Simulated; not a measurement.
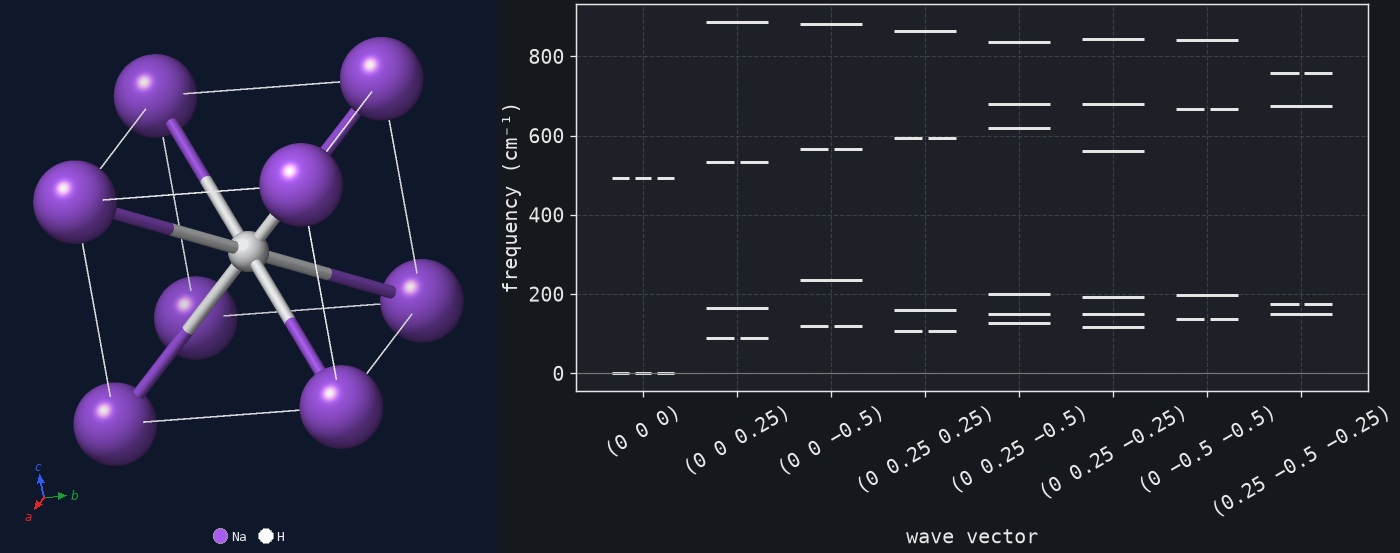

The figure shows the phonon frequencies at several wave vectors (in fractions of the reciprocal vectors of the given cell) for NaH, space group Fm-3m (No. 225) (cell built by us, not taken from a database). Imaginary frequencies are drawn as negative. The cell is drawn beside the plot.

Starting cell:
```yaml
crystal:
  lattice:
    - [0.00000, 2.41584, 2.41584]
    - [2.41584, 0.00000, 2.41584]
    - [2.41584, 2.41584, 0.00000]
  atoms:
    - { symbol: Na, position: [0.00000, 0.00000, 0.00000] }
    - { symbol: H, position: [0.50000, 0.50000, 0.50000] }
```

Method: harmonic phonon frequencies at the irreducible points of a q mesh with atoms at rest in the given cell, q in fractions of the reciprocal cell vectors, no long-range term at q = 0, imaginary frequencies are negative, the first points where there are many; plane waves with PAW datasets. Level: PBE, no spin polarisation.

wave cutoff 420 eV; k mesh 8×8×8; occupations fixed; pressure 0 GPa; phonon method linear response; q mesh 4×4×4.

### Is the structure dynamically stable by these modes?

No frequency is imaginary, so the structure is stable to these displacements at the wave vectors computed.

### What is the highest frequency?

The highest mode among the wave vectors computed lies at 886.8 cm⁻¹, at (0 0 0.25) (at the zone centre itself the field of polar modes is left out).

The PBE phonon run behind this took 76 s of wall time on one thread of Arm Neoverse V1, with a peak memory of 0.52 GiB. The command was `dft run input.yaml --threads 1 --pin off --max-ram 2048MiB --backend cpu --events-out ev --progress --plain --runs-dir out`. The host was shared, and the program was a development build.
